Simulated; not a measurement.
Consider B$_{9}$HN$_{9}$O$_{2}$ (slab).

```yaml
crystal:
  lattice:
    - [7.53000, 0.00000, 0.00000]
    - [-3.76500, 6.52117, 0.00000]
    - [0.00000, 0.00000, 11.00000]
  atoms:
    - { symbol: B, position: [0.00808, 0.99086, 0.08011] }
    - { symbol: N, position: [0.22960, 0.10260, 0.07846] }
    - { symbol: B, position: [0.00819, 0.32650, 0.08516] }
    - { symbol: N, position: [0.22997, 0.43615, 0.07820] }
    - { symbol: B, position: [0.00740, 0.65786, 0.07780] }
    - { symbol: N, position: [0.22957, 0.76927, 0.07793] }
    - { symbol: B, position: [0.34055, 0.99123, 0.07798] }
    - { symbol: N, position: [0.56288, 0.10261, 0.07849] }
    - { symbol: B, position: [0.34076, 0.32520, 0.07811] }
    - { symbol: N, position: [0.56293, 0.43598, 0.07728] }
    - { symbol: B, position: [0.34034, 0.65786, 0.07779] }
    - { symbol: N, position: [0.56288, 0.76927, 0.07795] }
    - { symbol: B, position: [0.67265, 0.99086, 0.08014] }
    - { symbol: N, position: [0.89598, 0.10208, 0.08788] }
    - { symbol: B, position: [0.67431, 0.32520, 0.07815] }
    - { symbol: N, position: [0.89606, 0.43615, 0.07824] }
    - { symbol: B, position: [0.67388, 0.65789, 0.07769] }
    - { symbol: N, position: [0.89626, 0.76927, 0.07795] }
    - { symbol: O, position: [0.00915, 0.32908, 0.32687] }
    - { symbol: O, position: [0.91043, 0.12969, 0.34719] }
    - { symbol: H, position: [0.88049, 0.06991, 0.26244] }
```

Spin-polarised.

All numbers below come from DFT PBEsol, scalar-relativistic, plane waves, PAW.

What can the converged valence pseudo-density, electron localisation function and spin density tell about the bonding?

B–N (1.45 Å): the density is about 1.8 e/Å³ at the midpoint; the ELF peaks at about 0.95 between the atoms; a shared but strongly polarised pair.
The largest spin moments sit on O: +0.4 μB in one cell of 21 atoms, with smaller moments on other sites: O (up to +0.14 μB): with much of the spin spread outside that site. The cell of the calculation (21 atoms) carries 1.0 μB of net spin moment.

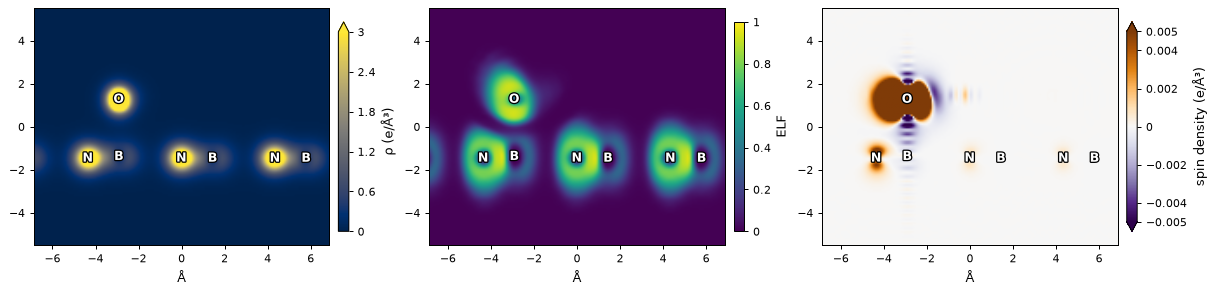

Computed valence pseudo-density, electron localisation function and spin density on the (110) plane of the calculation cell, a cut from vacuum to vacuum, in this order. 

The density is the valence pseudo-density of a PAW calculation; it isn't the true density close to the nuclei.

The PBEsol relaxation behind this (21 atoms in its input) took 3.3 min of wall time on 2 threads of Intel Xeon at 2.6 GHz (Ice Lake), with a peak memory of 1 GiB. The command was `dft run input.yaml --threads 2 --pin off --max-ram 5120MiB --backend cpu --events-out ev --progress --plain --runs-dir out`. The host was shared with other jobs. The program was a development build.
